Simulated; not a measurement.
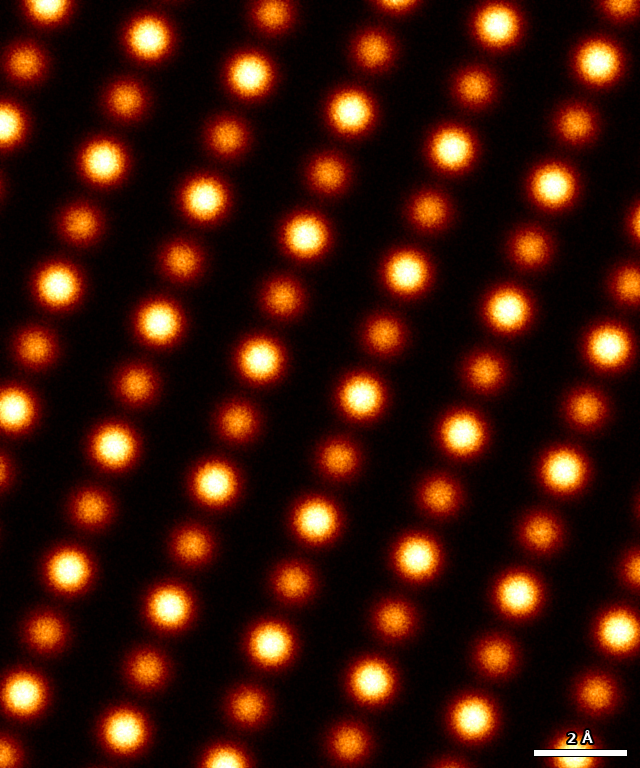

HAADF-like image of Ta3Si (Pm-3m, No. 221). Simulation: incoherent imaging, intensity Z^1.7 per atom, probe width 0.71 Å, thin sample. Shot noise was added. Model: the end point of a relaxation with DFT PBE, scalar-relativistic, plane waves, PAW; the starting structure was generated, so it need not be a known form of this composition.

```cif
data_structure
_symmetry_space_group_name_H-M 'Pm-3m'
_symmetry_Int_Tables_number 221
_cell_length_a 4.0786
_cell_length_b 4.0786
_cell_length_c 4.0786
_cell_angle_alpha 90.000
_cell_angle_beta 90.000
_cell_angle_gamma 90.000
_cell_volume 67.85
loop_
_atom_site_label
_atom_site_type_symbol
_atom_site_symmetry_multiplicity
_atom_site_Wyckoff_symbol
_atom_site_fract_x
_atom_site_fract_y
_atom_site_fract_z
_atom_site_occupancy
Ta1 Ta 3 c 0.00000 0.50000 0.50000 1
Si1 Si 1 a 0.00000 0.00000 0.00000 1
```

### Along which zone axis is the crystal seen: [210], [211] or [110]? (Directions equivalent by symmetry count as one.)

[211]. The projected cells are 1.82 × 4.08 Å, 90° for [210]; 2.35 × 2.88 Å, 90° for [211]; 2.88 × 4.08 Å, 90° for [110], and the image repeats as the [211] one does.

Cost: the PBE cell relaxation behind this (4 atoms in its input) took 26 s on one thread (processor not recorded). The program was a development build.
